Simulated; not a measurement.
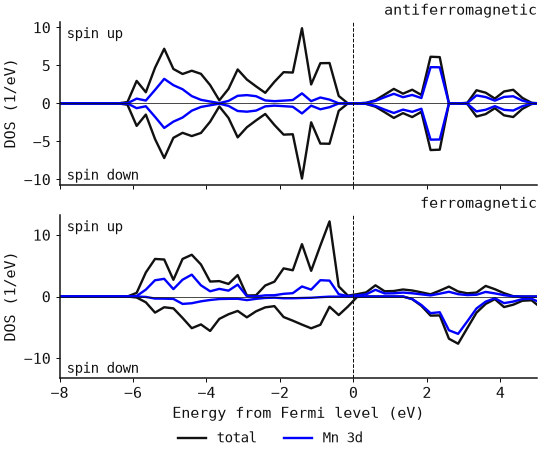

Spin-resolved densities of states of CaMnO₃, space group Pm-3m (No. 221), 10 atoms in the cell, a structure borrowed from another compound, in two magnetic states on the same cell (spin down negative; each from its own Fermi level). Computed with an electronic-structure code: DFT with r2SCAN, PAW plane waves, spin-polarised, 4×4×4 k mesh, 500 eV cutoff, Fermi-Dirac smearing of 0.1 eV.

How does the magnetic order change the electronic structure?

Antiferromagnetic: net moment 0.0 μB, local moments 6.0 μB in all, gap 0.61 eV; ferromagnetic: net moment 6.3 μB, local moments 6.8 μB in all, metal.

Which of these states is lowest in energy?

The two lowest lie within 6 meV an atom, the antiferromagnetic one lower, which is too close to call at this level.

The structure was built from a prototype or by substitution, so it need not be a known phase.

Time and hardware: of two timed runs behind this (inputs of 10 atoms), the shorter took 30 s of wall time and the longer 41 s, on 2 threads (processor not recorded). The program was a development build.
